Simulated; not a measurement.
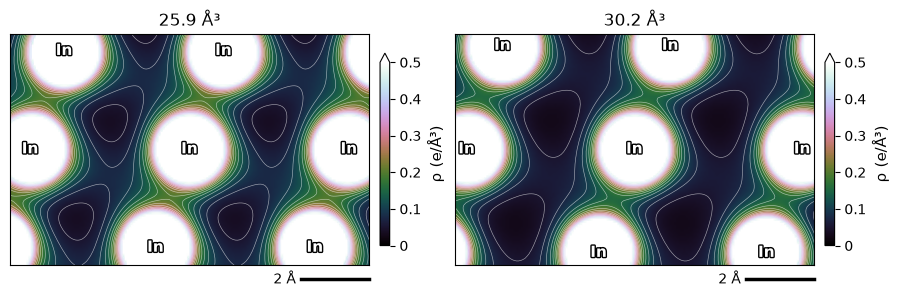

In. The valence electron density of cells scaled evenly to different volumes (given per atom above each panel), on the (001) plane of each (indices in the axes of the cell below), at one length scale and on one colour scale.

A generated structure, not necessarily the stable one.

Computed with DFT, r2SCAN, plane waves (500 eV) with PAW, scalar-relativistic.

Core electrons are frozen (PAW), and the valence fields are smoothed inside the atomic spheres.

The largest cell:

```xyz
2
Lattice="-3.4963 3.1145 1.5921 3.1145 -3.4963 1.5921 3.1418 3.1418 -2.2914" Properties=species:S:1:pos:R:3 pbc="T T T"
In   -3.4394    3.0576    1.5921
In   -0.3295    3.0895    0.4464
```

| volume (Å³/atom) | In–In contact in the plane (Å) | ρ at its midpoint (e/Å³) | pressure (GPa) | 
| --- | --- | --- | --- |
| 25.86 | 3.068 | 0.196 | 1.9 | 
| 26.94 | 3.110 | ? | ? | 
| 30.17 | 3.230 | 0.155 | −3.4 | 

### What values belong in the row with question marks?

Over the known rows ln ρ falls by 1.45 per Å of In–In distance (the line through the two), which gives 0.184 e/Å³ at 3.110 Å; the calculation gives 0.185 e/Å³. For the pressure, a straight line in volume between the neighbouring rows gives 0.6 GPa; the calculation gives 0.0, lower because pressure rises ever faster on compression.

Cost: 3 timed runs behind this (r2SCAN equation of state; inputs of 2 atoms) took 1.9 to 2 min of wall time each, on one thread of Intel Xeon Platinum 8259CL (Skylake/Cascade Lake). Launch command: `dft run input.yaml --threads 1 --pin off --max-ram 3584MiB --backend cpu --events-out ev --progress --plain --runs-dir out`. The hosts were shared, and the program was a development build.
